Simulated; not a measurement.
System: Sr.

Calculation: a formula put on the sites of a structure type, uncorrected energy per atom over the elements' standard states (H N O F Cl as gases), plane-wave PAW DFT, cell and atoms relaxed at 0 K and 0 GPa, spin start parallel or as listed, metals to 4 meV/atom. Level: PBE, no spin polarisation.

- wave cutoff: 420 eV

The names give the starting types; a cell can relax into another structure.

What does the calculation give for the energy above the element's standard state of each starting structure type? The cases: beta-tin type; omega type; diamond type; trigonal selenium type; black phosphorus type.

The lowest is trigonal selenium type, at 0.006 eV/atom; the next, omega type, is 0.052 eV/atom higher. In rising order: trigonal selenium type (0.006), omega type (0.058), black phosphorus type (0.128), beta-tin type (0.261), diamond type (0.958), in eV/atom. The volume per atom, in Å³, is 56 for beta-tin type, 55 for omega type, 110 for diamond type, 54 for trigonal selenium type and 56 for black phosphorus type. The final space group number is 141 for beta-tin type, 191 for omega type, 227 for diamond type, 229 for trigonal selenium type and 69 for black phosphorus type.

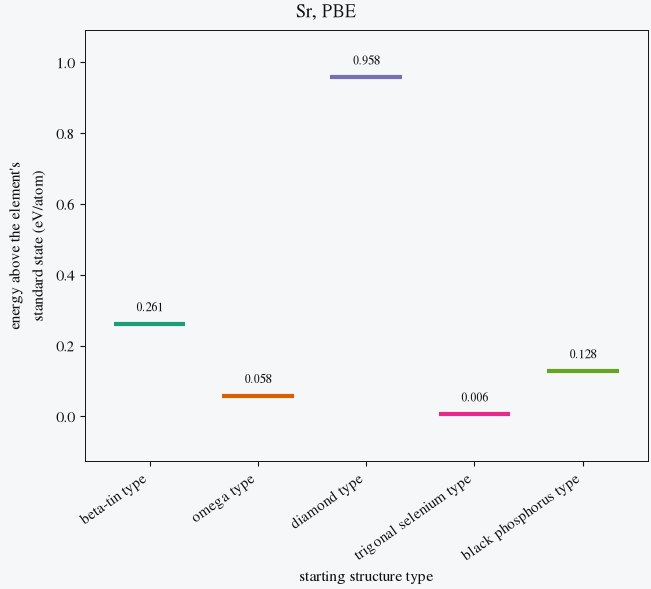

Timing: 5 timed runs behind this (PBE cell relaxation) needed 24 s to 4 min of wall time each (median 35 s), on one thread (processor not recorded). The program was a development build.
